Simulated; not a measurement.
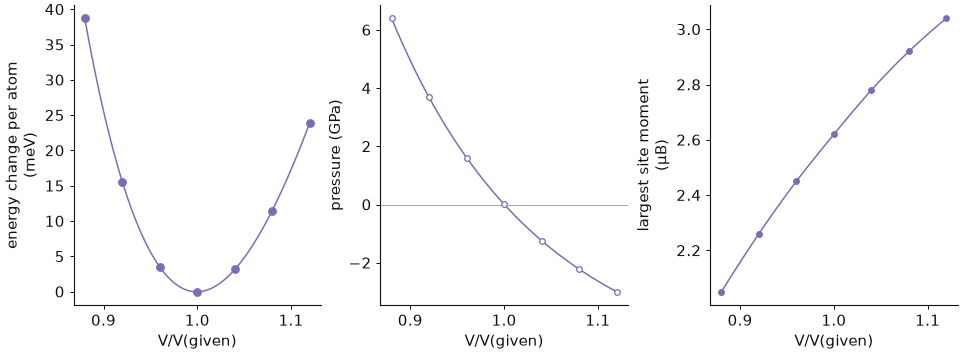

Plotted: energy change per atom, pressure and largest site moment against V/V(given) for Mn, space group Fd-3m (No. 227).

Cell as given: a = 3.752 Å, b = 3.752 Å, c = 3.752 Å, α = 60.00°, β = 60.00°, γ = 60.00°; 2 atoms.

Calculation: plane-wave DFT, scalar-relativistic PAW made under PBE with cores redone for the functional, no dispersion; the given relaxed cell is scaled uniformly, energy at zero smearing counts from the unscaled cell, pressure at the given Fermi-Dirac smearing is positive in compression. Level: RPBE, spin-polarised. The state reached is antiferromagnetic.

- wave cutoff: 420 eV
- smearing width: 0.05 eV
- k mesh: 12×12×12

V(given) is 18.68 Å³/atom.

### What equilibrium volume and bulk modulus follow from the curve?

A third-order Birch–Murnaghan fit gives V0 = 18.66 Å³/atom, B0 = 35.8 GPa and B′ = 5.2.

### What does the pressure do across the range?

It falls from 6.40 GPa at V/V(given) 0.88 to −3.00 GPa at 1.12, and changes sign near 1.00.

### What does the largest site moment do across the range?

It rises from 2.05 μB at V/V(given) 0.88 to 3.04 μB at 1.12.

Caveats: search for a lower magnetic state is off.

Run times: 7 timed runs behind this (RPBE equation of state; inputs of 2 atoms) needed 6.5 to 9.3 s of wall time each (median 8.6 s), on 2 threads (processor not recorded). The program was a development build.
